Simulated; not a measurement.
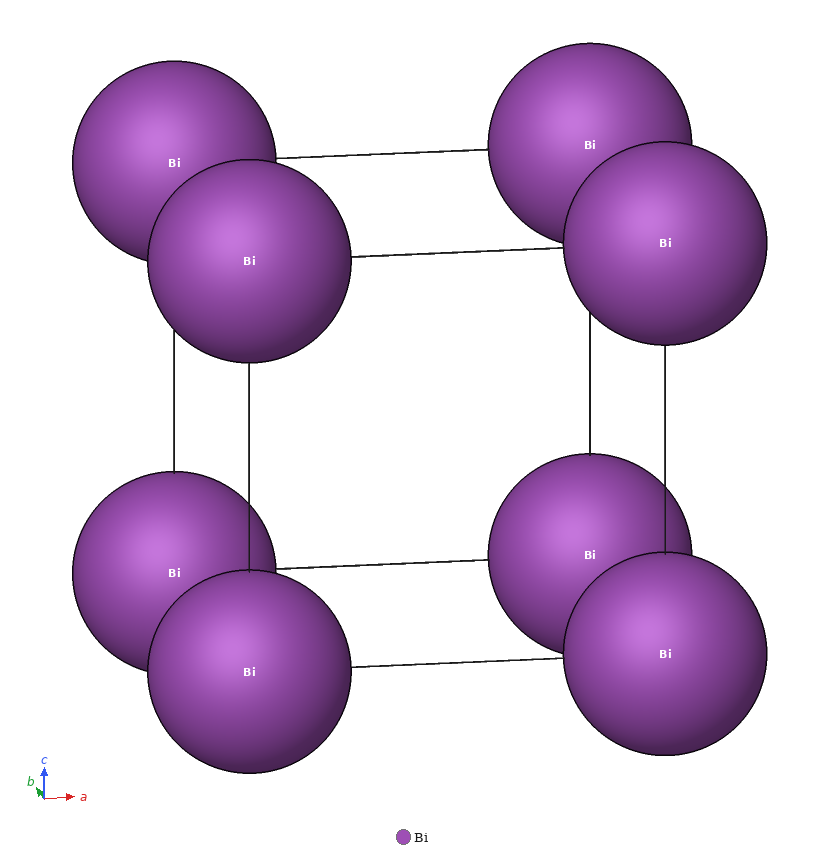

Shown here is a spheres-only view of the crystal, taken slightly off an axis. The box is the conventional unit cell; atoms on or close to its faces, edges and corners are drawn wherever they repeat.

Bi, simple cubic (α-Po type), space group Pm-3m (No. 221), a = 3.275 Å, b = 3.275 Å, c = 3.275 Å, α = 90.00°, β = 90.00°, γ = 90.00°. Source of the structure: a random cell made by a generator, so it need not be a real form of the element. Earlier steps of the study may have refined or changed the cell and positions. The program was used for an electronic-structure calculation on it.

This one geometry was computed with an electronic-structure code (DFT, plane waves, PAW) at four levels of theory: PBE, PBE with spin-orbit coupling, r2SCAN and LDA.

### Which level gives the highest pressure at this volume, and what does that say about its equilibrium volume?

Highest: PBE with spin-orbit coupling (1.2 GPa), which points to the largest equilibrium volume. Lowest, with the smallest volume: LDA (-3.6 GPa). Levels within 0.5 GPa of each other can't be told apart.

### How does the band gap change with the level of theory?

All levels give a metal.

### Collect the results in a table.

| level | cutoff (eV) | k-mesh of the run's cell | gap (eV) | pressure (GPa) |
| --- | --- | --- | --- | --- |
| PBE | 420 | 16×16×16 | metal | 0.0 |
| PBE with spin-orbit coupling | 420 | 16×16×16 | metal | 1.2 |
| r2SCAN | 500 | 16×16×16 | metal | -1.0 |
| LDA | 420 | 16×16×16 | metal | -3.6 |

Gaps are taken on the k-mesh, the band path or extra points of each run.

Wall-clock times: PBE single point, 11 s; LDA single point, 11 s; r2SCAN single point, 19 s; PBE single point with spin-orbit coupling, 33 s. They ran on one thread of Arm Neoverse V2. Launch command: `dft run input.yaml --threads 1 --pin off --max-ram 2560MiB --backend cpu --events-out ev --progress --plain --runs-dir out`. The times give a sense of scale, and aren't a controlled comparison. The hosts were shared with other jobs. The program was a development build.
